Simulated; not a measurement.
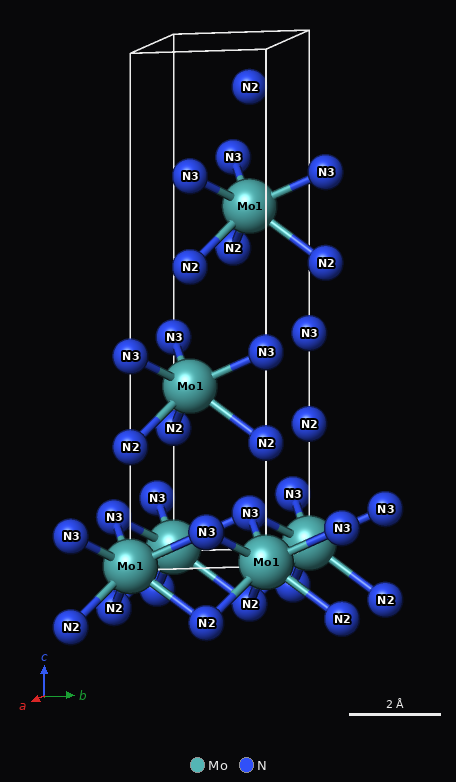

Fig. 1: The structure as given in the input (ball-and-stick view of the cell 3 times as large as that of the calculation, set on its symmetry axes, seen slightly off an axis; bonded neighbours outside the cell are drawn too; atoms are numbered from 1 in the order of the input).

Geometry relaxation of MoN₂

The run: geometry relaxation of MoN₂ (R3m, 3 atoms in the cell). Method and program: DFT r2SCAN+D3(BJ), scalar-relativistic, plane waves, PAW, no spin polarisation.

Figures and captions count atoms from 1; the log counts them from 0 in places.

**What the program printed**
```
Warning: the engine holds no damping parameters fitted to this dispersion correction and functional, so the run takes those fitted to r2scan beside the three-body term, which d3bj leaves out (hamiltonian.dispersion, under Limitations)
Engine: dft, aarch64-unknown-linux-gnu
Pseudopotentials: kind: paw
Pseudopotential: Mo, paw, valence charge 14, recommended cutoff 500 eV (meta_gga), Mo.paw
Pseudopotential: N, paw, valence charge 5, recommended cutoff 500 eV (meta_gga), N.paw
Functional definition: r2SCAN
  parameter k0 = 0.174
  parameter k1 = 0.065
  parameter a1 = 4.9479
  exchange = r2scan_x(k0 = k0, k1 = k1, a1 = a1)
  correlation = r2scan_c
Crystal: 3 atoms, lattice volume = 31.632 Å³
Basis set: ecut = 500 eV, 819 PW (Γ), exchange–correlation on 128×128×128 points (64 copies of the dense FFT grid, shifted against one another)
Bands: 16, of which v1, the nominal top of the filled ones, is band 12 counted from 1 (11 counted from 0)
Symmetry: 6 space group operations
Space group: R3m (ITA 160), of the structure as read, at distance tolerance 3.2e-5 Å
k-points: 580 of 5832 (time reversal used)
Non-local potential: Mo, projectors of the file, l = 0: 3, l = 1: 2, l = 2: 2, l = 3: 1
Non-local potential: N, projectors of the file, l = 0: 2, l = 1: 2, l = 2: 1
PAW form: soft (Blöchl's): semilocal exchange-correlation on the pseudo side does not see the compensation charge
PAW frozen core: Mo, regenerated for the run's functional (the file was generated under x = pbe(κ = 0.804, μ = 0.2195149727645171), c = pbe(β = 0.06672455060314922))
PAW frozen core: N, regenerated for the run's functional (the file was generated under x = pbe(κ = 0.804, μ = 0.2195149727645171), c = pbe(β = 0.06672455060314922))
PAW one-centre angular grid: Mo, 590 points (default); XC on 160 Gauss nodes
PAW one-centre angular grid: N, 302 points (default); XC on 160 Gauss nodes
Initial density: superposition of atomic densities (neutral atoms: chi_scale 0, normalization atom), corrected by the library's trained network
Initial wavefunctions: pseudopotential atomic-orbital guess
Functional: x = r2scan, c = r2scan; τ floored in thin density (d = 2e-4 eV/Å³)
SCF iter   1: F=—  HF=-5736.361695 eV  |F-HF|=—  |Δ(HF+E_count)|=         —  Δρ=1.60e-2  dr2=3.49e-2  dr2_τ=1.51e-1  ethr=1.77e-3  ⟨swp⟩=5.3  Hψ=47808  notcnv=0
preconditioner: auto → Kerker (q_TF=auto, 2.606 Å⁻¹)  [metal: Δε(μ)=0.002 eV  Ē_g=9.947 eV  σ=0.100 eV  W_gap=0.01  n_scr=14 (ndim 8)  ℏωp=26.4 eV  f_vac=0.001  D(μ)=1.09/eV (n_scr^D=8)]
SCF iter   2: F=—  HF=-5736.404528 eV  |F-HF|=—  |Δ(HF+E_count)|=   4.28e-2  Δρ=8.90e-3  dr2=8.62e-3  dr2_τ=1.02e-3  ethr=1.45e-4  ⟨swp⟩=2.0  Hψ=20805  notcnv=0  defer=61
SCF iter   3: F=—  HF=-5736.407115 eV  |F-HF|=—  |Δ(HF+E_count)|=   2.59e-3  Δρ=3.44e-3  dr2=3.99e-3  dr2_τ=7.08e-4  ethr=3.59e-5  ⟨swp⟩=2.9  Hψ=16194  notcnv=0  defer=61
SCF iter   4: F=—  HF=-5736.406931 eV  |F-HF|=—  |Δ(HF+E_count)|=   1.85e-4  Δρ=9.90e-4  dr2=2.70e-4  dr2_τ=6.79e-5  ethr=1.66e-5  ⟨swp⟩=2.2  Hψ=12011  notcnv=0  defer=61
SCF iter   5: F=—  HF=-5736.406982 eV  |F-HF|=—  |Δ(HF+E_count)|=   5.16e-5  Δρ=4.35e-4  dr2=6.84e-5  dr2_τ=7.75e-6  ethr=1.12e-6  ⟨swp⟩=2.2  Hψ=13785  notcnv=0  defer=61
SCF iter   6: F=—  HF=-5736.406995 eV  |F-HF|=—  |Δ(HF+E_count)|=   1.23e-5  Δρ=1.26e-4  dr2=7.66e-6  dr2_τ=4.43e-7  ethr=2.85e-7  ⟨swp⟩=2.4  Hψ=13552  notcnv=0  defer=61
SCF iter   7: F=—  HF=-5736.406996 eV  |F-HF|=—  |Δ(HF+E_count)|=   1.40e-6  Δρ=3.50e-5  dr2=5.34e-7  dr2_τ=3.83e-8  ethr=3.19e-8  ⟨swp⟩=2.0  Hψ=13087  notcnv=0  defer=61
SCF iter   8: F=-5736.406996 eV  HF=-5736.406996 eV  |F-HF|=3.22e-9  |Δ(HF+E_count)|=   6.84e-8  Δρ=8.28e-6  dr2=2.46e-8  dr2_τ=8.24e-10  ethr=4.17e-10  ⟨swp⟩=10.2  Hψ=68051  notcnv=0
SCF 1 converged in 8 iterations: F = -5736.406996 eV  dr2 = 2.46e-8
  greatest PAW one-centre occupation: 0.997 electrons in one spin orbital (limit 2), on the Mo atom at site 0 (counted from 0), in its partial waves of l = 0
relax step   1: F+E_penalty+E_count = -5736.40699609 eV  Δ(F+E_penalty+E_count) = +0.000e0 eV  max|allowed force component| = 2.933e-2 eV/Å  Δτ_max = 0.0000 Å  P = +0.096 GPa  Ω = 31.632 Å³  (8 SCF iters, dr2 threshold 1.00e-7 eV, accepted)
Crystal: 3 atoms, lattice volume = 31.651 Å³
Initial density: handed on by an earlier stage of this run
Initial wavefunctions: those handed on with the density
iter 1 solved again at ethr=5.95e-8 eV; its pass at ethr=3.10e-3 eV (dr2=1.43e-5 eV) is discarded
SCF iter   1: F=—  HF=-5736.406998 eV  |F-HF|=—  |Δ(HF+E_count)|=         —  Δρ=2.24e-4  dr2=1.39e-5  dr2_τ=7.51e-5  ethr=5.95e-8  ⟨swp⟩=2.0  Hψ=62483  notcnv=0
preconditioner: auto → Kerker (q_TF=auto, 2.605 Å⁻¹)  [metal: Δε(μ)=0.003 eV  Ē_g=9.912 eV  σ=0.100 eV  W_gap=0.02  n_scr=14 (ndim 8)  ℏωp=26.4 eV  f_vac=0.002  D(μ)=1.08/eV (n_scr^D=8)]
SCF iter   2: F=—  HF=-5736.407038 eV  |F-HF|=—  |Δ(HF+E_count)|=   3.94e-5  Δρ=9.54e-5  dr2=2.21e-6  dr2_τ=7.40e-7  ethr=5.81e-8  ⟨swp⟩=2.0  Hψ=16232  notcnv=0
SCF iter   3: F=—  HF=-5736.407038 eV  |F-HF|=—  |Δ(HF+E_count)|=   1.46e-7  Δρ=5.51e-5  dr2=7.46e-7  dr2_τ=4.97e-8  ethr=9.19e-9  ⟨swp⟩=1.0  Hψ=9280  notcnv=0
SCF iter   4: F=—  HF=-5736.407038 eV  |F-HF|=—  |Δ(HF+E_count)|=   1.19e-7  Δρ=1.88e-5  dr2=1.53e-7  dr2_τ=1.48e-8  ethr=3.11e-9  ⟨swp⟩=2.1  Hψ=13342  notcnv=0
SCF iter   5: F=-5736.407038 eV  HF=-5736.407038 eV  |F-HF|=4.04e-9  |Δ(HF+E_count)|=   1.19e-8  Δρ=7.77e-6  dr2=2.22e-8  dr2_τ=1.93e-9  ethr=3.34e-10  ⟨swp⟩=8.1  Hψ=53653  notcnv=0
SCF 2 converged in 5 iterations: F = -5736.407038 eV  dr2 = 2.22e-8
relax step   2: F+E_penalty+E_count = -5736.40703801 eV  Δ(F+E_penalty+E_count) = -4.193e-5 eV  max|allowed force component| = 1.843e-2 eV/Å  Δτ_max = 0.0007 Å  P = -0.049 GPa  Ω = 31.651 Å³  energy of the carried Pulay correction = -1.028e-5 eV  (5 SCF iters, dr2 threshold 8.02e-8 eV, accepted)
Crystal: 3 atoms, lattice volume = 31.636 Å³
iter 1 solved again at ethr=2.22e-7 eV; its pass at ethr=3.10e-3 eV (dr2=5.33e-5 eV) is discarded
SCF iter   1: F=—  HF=-5736.406968 eV  |F-HF|=—  |Δ(HF+E_count)|=         —  Δρ=3.73e-4  dr2=4.59e-5  dr2_τ=2.22e-4  ethr=2.22e-7  ⟨swp⟩=2.0  Hψ=62487  notcnv=0
preconditioner: auto → Kerker (q_TF=auto, 2.606 Å⁻¹)  [metal: Δε(μ)=0.002 eV  Ē_g=9.916 eV  σ=0.100 eV  W_gap=0.01  n_scr=14 (ndim 8)  ℏωp=26.4 eV  f_vac=0.002  D(μ)=1.08/eV (n_scr^D=8)]
SCF iter   2: F=—  HF=-5736.407085 eV  |F-HF|=—  |Δ(HF+E_count)|=   1.17e-4  Δρ=1.57e-4  dr2=6.81e-6  dr2_τ=1.53e-6  ethr=1.91e-7  ⟨swp⟩=2.0  Hψ=14662  notcnv=0
SCF iter   3: F=—  HF=-5736.407086 eV  |F-HF|=—  |Δ(HF+E_count)|=   5.17e-7  Δρ=8.16e-5  dr2=1.99e-6  dr2_τ=1.72e-7  ethr=2.84e-8  ⟨swp⟩=1.6  Hψ=11321  notcnv=0
SCF iter   4: F=—  HF=-5736.407086 eV  |F-HF|=—  |Δ(HF+E_count)|=   3.58e-7  Δρ=3.07e-5  dr2=4.47e-7  dr2_τ=5.47e-8  ethr=8.28e-9  ⟨swp⟩=2.4  Hψ=14291  notcnv=0
SCF iter   5: F=—  HF=-5736.407086 eV  |F-HF|=—  |Δ(HF+E_count)|=   1.03e-8  Δρ=1.83e-5  dr2=8.70e-8  dr2_τ=1.16e-8  ethr=1.86e-9  ⟨swp⟩=2.3  Hψ=12339  notcnv=0
SCF iter   6: F=-5736.407086 eV  HF=-5736.407086 eV  |F-HF|=2.78e-9  |Δ(HF+E_count)|=   9.67e-9  Δρ=4.99e-6  dr2=1.07e-8  dr2_τ=1.22e-9  ethr=2.15e-10  ⟨swp⟩=8.1  Hψ=53719  notcnv=0
SCF 3 converged in 6 iterations: F = -5736.407086 eV  dr2 = 1.07e-8
relax step   3: F+E_penalty+E_count = -5736.40708625 eV  Δ(F+E_penalty+E_count) = -4.824e-5 eV  max|allowed force component| = 2.317e-3 eV/Å  Δτ_max = 0.0013 Å  P = -0.032 GPa  Ω = 31.636 Å³  energy of the carried Pulay correction = -2.165e-6 eV  (6 SCF iters, dr2 threshold 5.16e-8 eV, accepted)
Initial wavefunctions: pseudopotential atomic-orbital guess (no wavefunctions were taken with the density)
iter 1 solved again at ethr=5.59e-8 eV; its pass at ethr=3.10e-3 eV (dr2=1.34e-5 eV) is discarded
SCF iter   1: F=—  HF=-5736.407082 eV  |F-HF|=—  |Δ(HF+E_count)|=         —  Δρ=4.40e-5  dr2=2.22e-8  dr2_τ=1.06e-8  ethr=5.59e-8  ⟨swp⟩=3.7  Hψ=76052  notcnv=0
preconditioner: auto → Kerker (q_TF=auto, 2.606 Å⁻¹)  [metal: Δε(μ)=0.002 eV  Ē_g=9.915 eV  σ=0.100 eV  W_gap=0.01  n_scr=14 (ndim 8)  ℏωp=26.4 eV  f_vac=0.002  D(μ)=1.08/eV (n_scr^D=8)]
SCF iter   2: F=—  HF=-5736.407084 eV  |F-HF|=—  |Δ(HF+E_count)|=   1.54e-6  Δρ=2.23e-5  dr2=6.39e-9  dr2_τ=6.33e-8  ethr=9.25e-11  ⟨swp⟩=2.1  Hψ=15029  notcnv=0
SCF iter   3: F=—  HF=-5736.407084 eV  |F-HF|=—  |Δ(HF+E_count)|=   6.84e-7  Δρ=3.40e-6  dr2=3.49e-9  dr2_τ=1.22e-9  ethr=2.66e-11  ⟨swp⟩=2.0  Hψ=13954  notcnv=0
SCF iter   4: F=—  HF=-5736.407084 eV  |F-HF|=—  |Δ(HF+E_count)|=   6.00e-9  Δρ=1.53e-6  dr2=4.26e-10  dr2_τ=2.22e-10  ethr=1.45e-11  ⟨swp⟩=2.2  Hψ=12732  notcnv=0
SCF iter   5: F=—  HF=-5736.407084 eV  |F-HF|=—  |Δ(HF+E_count)|=   1.55e-9  Δρ=8.12e-7  dr2=2.07e-10  dr2_τ=5.72e-11  ethr=1.78e-12  ⟨swp⟩=2.0  Hψ=13386  notcnv=0
SCF iter   6: F=-5736.407084 eV  HF=-5736.407084 eV  |F-HF|=3.64e-12  |Δ(HF+E_count)|=  3.27e-10  Δρ=1.30e-7  dr2=2.69e-12  dr2_τ=1.57e-12  ethr=1.00e-12  ⟨swp⟩=4.9  Hψ=46801  notcnv=0
SCF 4 converged in 6 iterations: F = -5736.407084 eV  dr2 = 2.69e-12
relax step   4: F+E_penalty+E_count = -5736.40708441 eV  Δ(F+E_penalty+E_count) = +1.842e-6 eV  max|allowed force component| = 2.255e-3 eV/Å  Δτ_max = 0.0000 Å  P = -0.031 GPa  Ω = 31.636 Å³  stress off target by 3.15e-2 GPa  SCF on the basis re-selected at this cell (its energy is not comparable with the rows above)  (6 SCF iters)
```

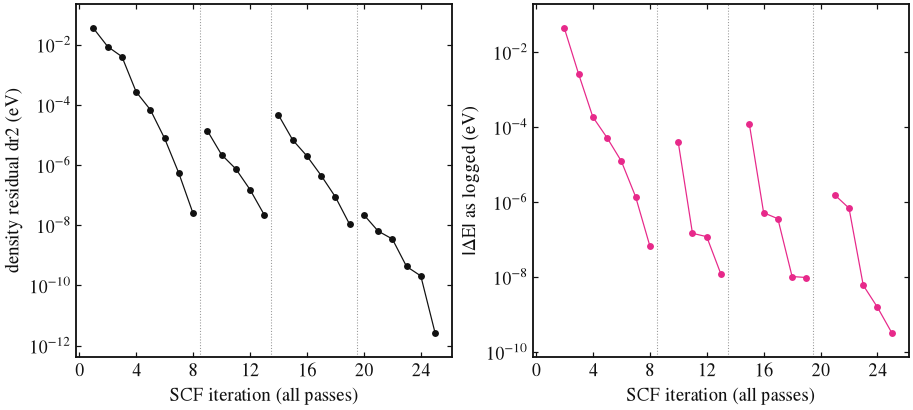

Fig. 2: Convergence of the self-consistent field: density residual dr2 and size of the energy change against the SCF iteration. The dotted lines part the SCF passes of the relaxation: geometry steps, rejected trials and re-solves on a re-selected basis. The passes take 8, 5, 6 and 6 iterations.

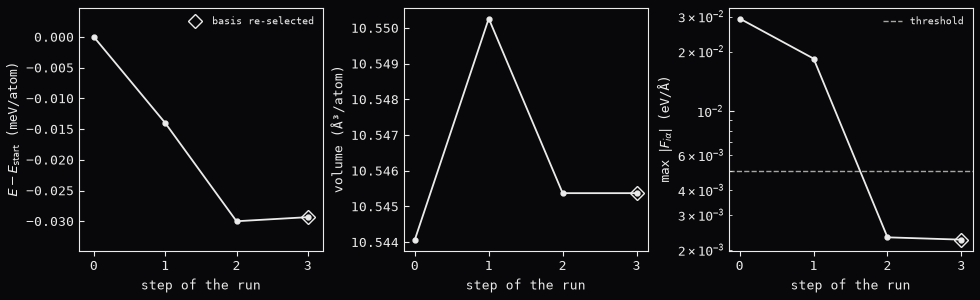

Fig. 3: Progress of the relaxation, step by step (the first geometry is step 0 here and step 1 in the log). The atoms keep their places relative to the cell (all moves are under 0.005 Å). The space group stays R3m (No. 160). Over 2 geometry steps the energy falls by next to nothing (0.0 meV per atom). Largest force component: 0.029 eV/Å at the start, 0.0023 eV/Å at the end. The pressure goes from 0.10 to −0.03 GPa. A last SCF at the same geometry on a re-selected plane-wave basis shifts the energy by +0.0 meV per atom. (Atoms are counted from 1 in the order of the input.)

```
basis re-selected at this cell: Δ(F+E_penalty+E_count) = +1.842e-6 eV, ΔP = +0.000 GPa vs the last step (what re-selecting the basis moved, of the pressure what is left beyond the Pulay correction that the steps carried, after the strain that the cell walked since its last selection, with what the two solves' SCF thresholds leave and, on support functions, any second-order correction that the steps lacked; it is no measure of the basis error at this ecutwfc). This SCF's stress stands 3.15e-2 GPa from its target on what of the cell is left free (relax.cell.stress_tol is 5.00e-2 GPa) and its largest allowed force component is 2.25e-3 eV/Å (relax.f_tol is 5.00e-3 eV/Å): within both
SCF converged after 6 iterations
Free energy (F): -5736.407084 eV
Harris-Foulkes:  -5736.407084 eV  (|F-HF|=3.64e-12)
Internal energy: -5736.401690 eV  (E = F + TS)
E sigma→0 (E₀):  -5736.404387 eV
Entropy (-TS):   -0.005394 eV (-1.798 meV/atom)
Fermi energy:    14.398635 eV
--- Per-component energies (eV) ---
  E_band       = -125.881588
  E_kinetic    = 696.422806
  E_local      = -1414.464141  (includes V_loc(G=0)·N_el)
  E_nonlocal   = 232.845941
  E_hartree    = 468.326733
  E_xc         = -296.154764
  E_vxc        = -423.041015  (∫ρ·V_xc dr)
  E_paw        = -3472.827116  (= ΣΔE_a)
  E_vpaw       = -180.888772  (= ΣTr[D̂ρ^β])
  E_aug_tail   = 0.000018  (compensation charges beyond the density's cutoff)
  E_vtau       = 26.590148  (kinetic-family band-sum trace: ∫τ·v_τ [+ j·A + Jᵃ·Aᵃ] dr)
  E_ewald      = -1949.840022
  E_disp       = -0.430814  (pairwise vdW)
  E_core_change = -0.280333  (= ΣΔE_core)
  E_smearing   = -0.005394  (= −TS)
  E_closure    = 0.000000  (closes the sum)
  Σ components = -5736.407084   (vs F -5736.407084, Δ=0.00e0)
--- Forces (eV/Å), atoms counted from 1 ---
  atom   1  Mo    -0.00000000    -0.00000000     0.00223175
  atom   2  N      0.00000000     0.00000000    -0.00225307
  atom   3  N     -0.00000000    -0.00000000     0.00002673
  max |Σ_I F_I| component: 5.41e-6 eV/Å
--- Stress (GPa, compression-positive) ---
       -0.031548       0.000000       0.000000
        0.000000      -0.031548      -0.000000
        0.000000      -0.000000      -0.031324
  P = ⅓ Tr σ = -0.0315 GPa (-0.315 kbar)
--- Band table (eV; the first three rows and the last of 580) ---
  k-point 0: bands = ["-49.8346", "-23.1036", "-23.0135", "-23.0135", "-4.2460", "1.1472", "6.0930", "7.7619", "7.7619", "10.6599", "10.6599", "16.2914", "16.8575", "17.1358", "17.1358", "19.4043"]
  k-point 1: bands = ["-49.8325", "-23.1010", "-23.0346", "-23.0179", "-4.1961", "1.1052", "6.1242", "7.7429", "7.8213", "10.6032", "10.6835", "16.1643", "16.7183", "17.2163", "17.3046", "19.3176"]
  k-point 2: bands = ["-49.8262", "-23.1077", "-23.0807", "-23.0307", "-4.0529", "0.9860", "6.2049", "7.7152", "7.9920", "10.4548", "10.7407", "15.8268", "16.5283", "17.4280", "17.4833", "19.2516"]
  k-point 579: bands = ["-49.8337", "-23.1351", "-23.0145", "-23.0145", "-3.3362", "-0.8666", "7.5517", "7.5517", "9.9364", "11.2937", "11.2937", "12.7702", "16.4453", "16.6142", "16.6142", "19.3788"]
--- Relaxed structure (3 steps of the walk, 3 accepted, 1 SCFs on fresh bases) ---
  F+E_penalty+E_count = -5736.40708441 eV   max|allowed force component| = 2.255e-3 eV/Å   (the final SCF, on the basis selected at the relaxed cell)
  cell:  # Å, volume = 31.6361 Å³
    - [1.5386134056526206, 0.8883188627537538, 3.8577464332807203]
    - [-1.5386134056526206, 0.8883188627537538, 3.8577464332807203]
    - [-1.1743598843250246e-19, -1.7766377290431694, 3.857746432466568]
  atoms:
    - { symbol: Mo, position: [1.0079184855268561, 0.00791848552685609, 0.007918485526856145] }
    - { symbol: N, position: [0.23826635801229742, 0.23826635801229742, 0.23826635801229745] }
    - { symbol: N, position: [0.41381515656084644, 0.41381515656084644, 0.4138151565608465] }
```

**Trajectory as extended XYZ (Å, eV, eV/Å), 4 frames, from step=1 to step=4**
```
3
Lattice="1.5372 0.8875 3.8642 -1.5372 0.8875 3.8642 0.0000 -1.7751 3.8642" Properties=species:S:1:pos:R:3:forces:R:3 step=1 energy=-5736.40700 pressure_GPa=0.10
Mo    1.5372    0.8875    3.9540    0.0000   0.0000   0.0293
N     0.0000    0.0000    2.7631    0.0000   0.0000  -0.0080
N     0.0000    0.0000    4.7982    0.0000   0.0000  -0.0213
3
Lattice="1.5379 0.8879 3.8630 -1.5379 0.8879 3.8630 0.0000 -1.7758 3.8630" Properties=species:S:1:pos:R:3:forces:R:3 step=2 energy=-5736.40704 pressure_GPa=-0.05
Mo    1.5379    0.8879    3.9535    0.0000   0.0000   0.0184
N     0.0000    0.0000    2.7622    0.0000   0.0000  -0.0034
N     0.0000    0.0000    4.7960    0.0000   0.0000  -0.0150
3
Lattice="1.5386 0.8883 3.8577 -1.5386 0.8883 3.8577 0.0000 -1.7766 3.8577" Properties=species:S:1:pos:R:3:forces:R:3 step=3 energy=-5736.40709 pressure_GPa=-0.03
Mo    1.5386    0.8883    3.9494    0.0000   0.0000   0.0023
N     0.0000    0.0000    2.7575    0.0000   0.0000  -0.0023
N     0.0000    0.0000    4.7892    0.0000   0.0000   0.0001
3
Lattice="1.5386 0.8883 3.8577 -1.5386 0.8883 3.8577 0.0000 -1.7766 3.8577" Properties=species:S:1:pos:R:3:forces:R:3 step=4 energy=-5736.40708 pressure_GPa=-0.03
Mo    1.5386    0.8883    3.9494    0.0000   0.0000   0.0022
N     0.0000    0.0000    2.7575    0.0000   0.0000  -0.0023
N     0.0000    0.0000    4.7892    0.0000   0.0000   0.0000
```

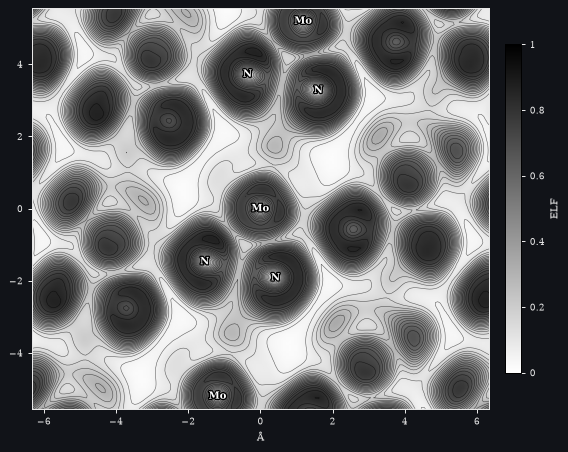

Fig. 4: Electron localisation function on the (111) plane of the conventional cell. The section cuts through Mo and N sites. Mo–N (1.97 Å): the ELF peaks at about 0.80 in the valence shell of N, 0.6 Å from its nucleus, and drops to about 0.35 between the two atoms. Mo–N (2.14 Å): the ELF is about 0.30 at the midpoint (no shared pair; the contact is polar). The strong features right at Mo lie inside the PAW spheres (semicore, d or f shells) and say nothing about bonding. Core electrons are frozen (PAW), so the fields are smoothed inside the atomic spheres.

This output came from the following input.

**Input**
```yaml
crystal:
  lattice:
    - [1.537239323, 0.8875255357, 3.8641683475]
    - [-1.537239323, 0.8875255357, 3.8641683475]
    - [0.0, -1.775051075, 3.8641683467]
  atoms:
    - { symbol: Mo, position: [1.0077478597, 0.0077478597, 0.0077478597] }
    - { symbol: "N", position: [0.2383501538, 0.2383501538, 0.2383501538] }
    - { symbol: "N", position: [0.4139019866, 0.4139019866, 0.4139019866] }
basis:
  ecutwfc: 500
kpoints:
  mp_grid: { grid: [18, 18, 18] }
hamiltonian:
  xc: r2scan
  dispersion: d3bj
scf:
  occupations: { method: gaussian, width: 0.1 }
output:
  forces: true
  stress: true
  eigenvalues: true
  write_density: true
  write_potential: true
  elf: true
  volumetric_format: npy
relax:
  adjacent_minimum: "off"
  f_tol: 0.005
  max_steps: 80
  cell: { stress_tol: 0.05 }
```

Launched with:
```bash
dft run input.yaml --threads 2 --pin off --max-ram 5120MiB --backend cpu --events-out ev --progress --plain --runs-dir out
```

**Key numbers**

```csv
quantity,value
outcome,converged
space group (tolerance 0.01 Å),R3m (160)
electrons treated,24
free energy,−5736.4071 eV
Fermi energy,14.399 eV
gap on the k-point mesh,none (metallic)
pressure,−0.03 GPa
final volume,31.64 Å³
largest force (length of the vector) at the end,0.002 eV/Å
final cell,"a = 4.247 Å, b = 4.247 Å, c = 4.247 Å, α = 42.48°, β = 42.48°, γ = 42.48°"
hardware,"2 threads of Arm Neoverse V1, 24 GiB of memory available, shared host"
wall time,2.5 min (CPU time 4.9 min)
peak memory,0.85 GiB
```

Notes on the run: the dispersion correction has no parameters fitted for this combination and takes those fitted for r2SCAN with other terms.
